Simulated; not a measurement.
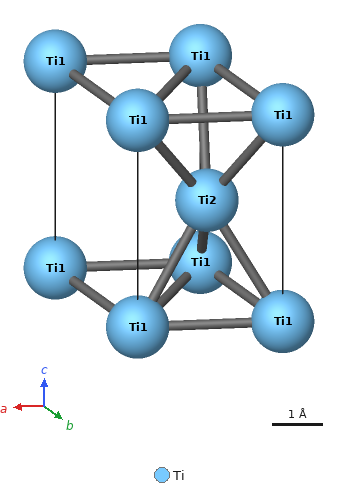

**Figure 1.** The structure as given in the input (ball-and-stick view of the cell of the calculation, seen at an oblique angle; atoms are numbered from 1 in the order of the input).

# Ti: a changed input and its effect

System: Ti (P6₃/mmc, 2 atoms in the cell).
Method of the first run: DFT PBE, scalar-relativistic, plane waves, PAW, no spin polarisation.

The structure was built on a prototype by a generator; it need not be a known phase. Text and figures count atoms from 1; the logs count them from 0 in places.

Input, the first run:
```yaml
crystal:
  lattice:
    - [2.921697, 0.0, 0.0]
    - [-1.460848, 2.530264, 0.0]
    - [0.0, 0.0, 4.771111]
  atoms:
    - { symbol: Ti, position: [0.0, 0.0, 0.0] }
    - { symbol: Ti, position: [0.33333333, 0.66666667, 0.5] }
basis:
  ecutwfc: 420
kpoints:
  mp_grid: { grid: [6, 6, 4] }
hamiltonian:
  xc: pbe
scf:
  occupations: { method: gaussian, width: 0.1 }
output:
  forces: true
  stress: true
  eigenvalues: true
```

Launched with:
```bash
dft run input.yaml --threads 1 --pin off --max-ram 2560MiB --backend cpu --events-out ev --progress --plain --runs-dir out
```

Hardware: 1 thread of Intel Xeon @ 2.50GHz (Skylake/Cascade Lake), 189 GiB of memory available, shared host.

Output, shortened to warnings, some set-up lines, iterations and results (the first run):
```
Basis set: ecut = 420 eV, 699 PW (Γ), exchange–correlation on 40×40×64 points (8 copies of the dense FFT grid, shifted against one another)
Symmetry: 24 space group operations
k-points: 21 of 144
Initial density: superposition of atomic densities (neutral atoms: chi_scale 0, normalization atom), corrected by the library's trained network
[...]
SCF iter   1: F=—  HF=-4999.320742 eV  |F-HF|=—  |Δ(HF+E_count)|=         —  Δρ=4.10e-3  dr2=2.07e-3  ethr=1.77e-3  ⟨swp⟩=3.7  Hψ=1327  notcnv=0
SCF iter   2: F=—  HF=-4999.320591 eV  |F-HF|=—  |Δ(HF+E_count)|=   1.51e-4  Δρ=1.85e-3  dr2=3.34e-4  ethr=8.64e-6  ⟨swp⟩=1.4  Hψ=558  notcnv=0
SCF iter   3: F=—  HF=-4999.320894 eV  |F-HF|=—  |Δ(HF+E_count)|=   3.03e-4  Δρ=3.72e-4  dr2=1.57e-5  ethr=1.39e-6  ⟨swp⟩=2.1  Hψ=421  notcnv=0
SCF iter   4: F=—  HF=-4999.320986 eV  |F-HF|=—  |Δ(HF+E_count)|=   9.22e-5  Δρ=4.23e-5  dr2=4.83e-7  ethr=6.53e-8  ⟨swp⟩=2.8  Hψ=546  notcnv=0
SCF iter   5: F=-4999.320986 eV  HF=-4999.320986 eV  |F-HF|=1.31e-9  |Δ(HF+E_count)|=   1.18e-7  Δρ=7.78e-6  dr2=9.26e-9  ethr=2.01e-9  ⟨swp⟩=2.8  Hψ=589  notcnv=0
SCF iter   6: F=-4999.320986 eV  HF=-4999.320986 eV  |F-HF|=8.00e-11  |Δ(HF+E_count)|=   2.94e-9  Δρ=9.14e-7  dr2=8.77e-11  ethr=3.86e-11  ⟨swp⟩=1.9  Hψ=1036  notcnv=0
SCF 1 converged in 6 iterations: F = -4999.320986 eV  dr2 = 8.77e-11
SCF converged after 6 iterations
Free energy (F): -4999.320986 eV
Harris-Foulkes:  -4999.320986 eV  (|F-HF|=8.00e-11)
Internal energy: -4999.305227 eV  (E = F + TS)
E sigma→0 (E₀):  -4999.313106 eV
Entropy (-TS):   -0.015759 eV (-7.879 meV/atom)
Fermi energy:    13.214098 eV
--- Per-component energies (eV) ---
  E_band       = -320.673799
  E_kinetic    = 544.010024
  E_local      = -1642.136253  (includes V_loc(G=0)·N_el)
  E_nonlocal   = 16.082223
  E_hartree    = 673.221689
  E_xc         = -194.676638
  E_vxc        = -243.522549  (∫ρ·V_xc dr)
  E_paw        = -2095.036608  (= ΣΔE_a)
  E_vpaw       = -341.551015  (= ΣTr[D̂ρ^β])
  E_aug_tail   = 0.000221  (compensation charges beyond the density's cutoff)
  E_ewald      = -2300.769885
  E_smearing   = -0.015759  (= −TS)
  E_closure    = 0.000000  (closes the sum)
  Σ components = -4999.320986   (vs F -4999.320986, Δ=0.00e0)
--- Forces (eV/Å), atoms counted from 1 ---
  atom   1  Ti     0.00000000     0.00000000     0.00000000
  atom   2  Ti    -0.00000000    -0.00000000     0.00000000
  max |Σ_I F_I| component: 3.70e-17 eV/Å
--- Stress (GPa, compression-positive) ---
       -1.024239      -0.000000      -0.000000
       -0.000000      -1.024239       0.000000
       -0.000000       0.000000      -2.527975
  P = ⅓ Tr σ = -1.5255 GPa (-15.255 kbar)
```

The input of the second run differs as follows (lines with − go, lines with + come):
```diff
-    - [2.921697, 0.0, 0.0]
-    - [-1.460848, 2.530264, 0.0]
-    - [0.0, 0.0, 4.771111]
+    - [2.9389653713, -2.904e-07, 0.0]
+    - [-1.4694824342, 2.5452188176, 0.0]
+    - [0.0, 0.0, 4.6495639796]
-    - { symbol: Ti, position: [0.33333333, 0.66666667, 0.5] }
+    - { symbol: Ti, position: [0.3333333333, 0.6666666667, 0.5] }
-  mp_grid: { grid: [6, 6, 4] }
+  mp_grid: { grid: [30, 30, 20] }
```

How does the second run compare with the first run?

With the same functional and potentials, the second run lies 8.9 meV per atom lower (other lines of the input change too). The pressure goes from −1.53 to 0.01 GPa. The volume per atom goes from 17.64 to 17.39 Å³. The number of SCF iterations is the same. The irreducible k-points go from 21 to 1001. The plane waves at Γ go from 699 to 687. On the same kind of shared host the second run took about 19 times as long.

Output, shortened to warnings, some set-up lines, iterations and results (the second run):
```
Basis set: ecut = 420 eV, 687 PW (Γ), exchange–correlation on 40×40×64 points (8 copies of the dense FFT grid, shifted against one another)
Symmetry: 24 space group operations
k-points: 1001 of 18000
Initial density: superposition of atomic densities (neutral atoms: chi_scale 0, normalization atom), corrected by the library's trained network
[...]
SCF iter   1: F=—  HF=-4999.339685 eV  |F-HF|=—  |Δ(HF+E_count)|=         —  Δρ=5.04e-3  dr2=4.24e-3  ethr=1.77e-3  ⟨swp⟩=3.6  Hψ=64368  notcnv=0
SCF iter   2: F=—  HF=-4999.338715 eV  |F-HF|=—  |Δ(HF+E_count)|=   9.69e-4  Δρ=2.54e-3  dr2=1.15e-3  ethr=1.77e-5  ⟨swp⟩=1.0  Hψ=24027  notcnv=0
SCF iter   3: F=—  HF=-4999.338840 eV  |F-HF|=—  |Δ(HF+E_count)|=   1.25e-4  Δρ=3.16e-4  dr2=1.37e-5  ethr=4.81e-6  ⟨swp⟩=2.4  Hψ=23258  notcnv=0
SCF iter   4: F=—  HF=-4999.338864 eV  |F-HF|=—  |Δ(HF+E_count)|=   2.49e-5  Δρ=8.09e-5  dr2=1.91e-6  ethr=5.72e-8  ⟨swp⟩=2.3  Hψ=27202  notcnv=0
SCF iter   5: F=-4999.338864 eV  HF=-4999.338864 eV  |F-HF|=2.07e-10  |Δ(HF+E_count)|=   5.86e-7  Δρ=1.06e-5  dr2=2.45e-8  ethr=7.97e-9  ⟨swp⟩=2.1  Hψ=24745  notcnv=0
SCF iter   6: F=-4999.338864 eV  HF=-4999.338864 eV  |F-HF|=1.46e-11  |Δ(HF+E_count)|=   7.01e-9  Δρ=7.21e-7  dr2=9.52e-11  ethr=1.02e-10  ⟨swp⟩=2.0  Hψ=49277  notcnv=0
SCF 1 converged in 6 iterations: F = -4999.338864 eV  dr2 = 9.52e-11
SCF converged after 6 iterations
Free energy (F): -4999.338864 eV
Harris-Foulkes:  -4999.338864 eV  (|F-HF|=1.46e-11)
Internal energy: -4999.329167 eV  (E = F + TS)
E sigma→0 (E₀):  -4999.334015 eV
Entropy (-TS):   -0.009697 eV (-4.849 meV/atom)
Fermi energy:    13.371614 eV
--- Per-component energies (eV) ---
  E_band       = -315.441358
  E_kinetic    = 544.647220
  E_local      = -1626.982944  (includes V_loc(G=0)·N_el)
  E_nonlocal   = 16.049369
  E_hartree    = 668.177993
  E_xc         = -194.924520
  E_vxc        = -243.858916  (∫ρ·V_xc dr)
  E_paw        = -2095.096328  (= ΣΔE_a)
  E_vpaw       = -341.651984  (= ΣTr[D̂ρ^β])
  E_aug_tail   = 0.000231  (compensation charges beyond the density's cutoff)
  E_ewald      = -2311.200188
  E_smearing   = -0.009697  (= −TS)
  E_closure    = -0.000000  (closes the sum)
  Σ components = -4999.338864   (vs F -4999.338864, Δ=0.00e0)
--- Forces (eV/Å), atoms counted from 1 ---
  atom   1  Ti    -0.00000000    -0.00000000     0.00000000
  atom   2  Ti     0.00000000     0.00000000     0.00000000
  max |Σ_I F_I| component: 3.70e-17 eV/Å
--- Stress (GPa, compression-positive) ---
        0.003643       0.000000       0.000000
        0.000000       0.003643       0.000000
        0.000000       0.000000       0.017150
  P = ⅓ Tr σ = 0.0081 GPa (0.081 kbar)
```

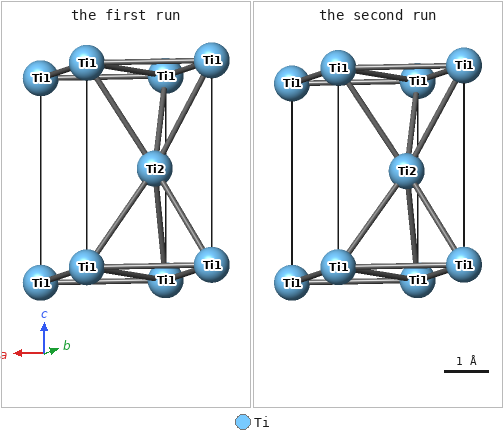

**Figure 2.** The two input geometries at one scale (ball-and-stick view of the cell of the calculation, seen at an oblique angle). No atom moves by more than 0.005 Å relative to the cell. The drawn cell changes as follows: a = b 2.922 → 2.939 Å (+0.6 %), c 4.771 → 4.650 Å (−2.5 %); the volume changes by −1.4 %. Among the contacts that change: Ti1–Ti2 2.922 → 2.878 Å, Ti1–Ti1 2.922 → 2.939 Å.

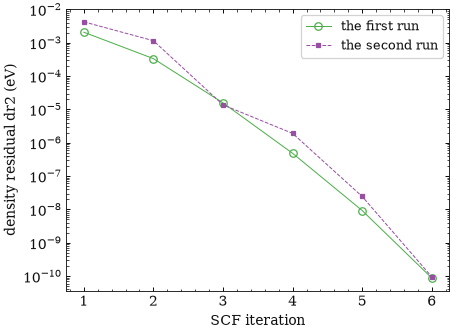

**Figure 3.** Convergence of the two runs: density residual dr2 against the SCF iteration. The first run takes 6 iterations in all, and the second run takes 6.

The two runs side by side:

```tsv
quantity	the first run	the second run
outcome	converged	converged
free energy per atom (eV)	−2499.6605	−2499.6694
energy per atom, smearing taken to zero (eV)	−2499.6566	−2499.6670
gap on the mesh (eV)	0.00	0.00
pressure (GPa)	−1.53	0.01
volume per atom (Å³)	17.64	17.39
largest force (eV/Å)	0.000	0.000
SCF iterations	6	6
irreducible k-points	21	1001
plane waves at Γ	699	687
wall time (shared host)	3.8 s	74 s
```
